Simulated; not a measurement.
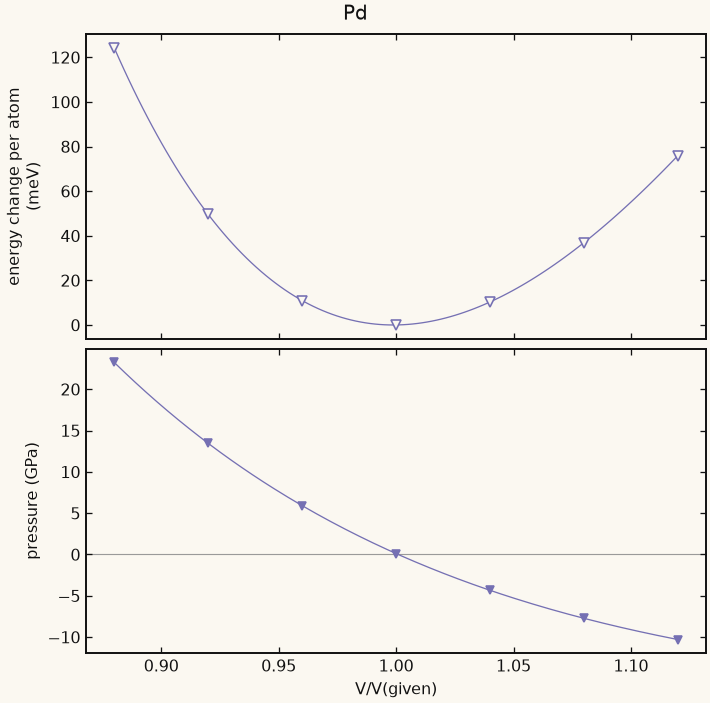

Plotted: energy change per atom and pressure against V/V(given) for Pd, space group P6/mmm (No. 191).

Starting cell:
```yaml
crystal:
  lattice:
    - [4.60493, 0.00000, 0.00000]
    - [-2.30246, 3.98799, 0.00000]
    - [0.00000, 0.00000, 2.73369]
  atoms:
    - { symbol: Pd, position: [0.00000, 0.00000, 0.00000] }
    - { symbol: Pd, position: [0.33333, 0.66667, 0.50000] }
    - { symbol: Pd, position: [0.66667, 0.33333, 0.50000] }
```

Computed with an electronic-structure code: plane-wave DFT, scalar-relativistic PAW made under PBE with cores redone for the functional, no dispersion; the given relaxed cell is scaled uniformly, energy at zero smearing counts from the unscaled cell, pressure at the given Fermi-Dirac smearing is positive in compression. Level: BLYP, no spin polarisation.

wave cutoff 420 eV; smearing width 0.1 eV; k mesh 9×9×13.

V(given) is 16.73 Å³/atom.

Give the fitted equation-of-state parameters.

Answer. A third-order Birch–Murnaghan fit gives V0 = 16.71 Å³/atom, B0 = 127 GPa and B′ = 5.6.

Read off the course of the pressure.

Answer. It falls from 23.24 GPa at V/V(given) 0.88 to −10.30 GPa at 1.12, and changes sign near 1.00.

The computed values:

| V/V(given) | energy change per atom (meV) | pressure (GPa) |
| --- | --- | --- |
| 0.88 | 124 | 23.24 |
| 0.92 | 50 | 13.45 |
| 0.96 | 11 | 5.91 |
| 1.00 | 0 | 0.11 |
| 1.04 | 10 | −4.34 |
| 1.08 | 37 | −7.73 |
| 1.12 | 76 | −10.30 |

Time and hardware: 7 timed runs behind this (BLYP equation of state; inputs of 3 atoms) took 3.2 to 4.9 s of wall time each (median 4.7 s), on 2 threads (processor not recorded). The program was a development build.
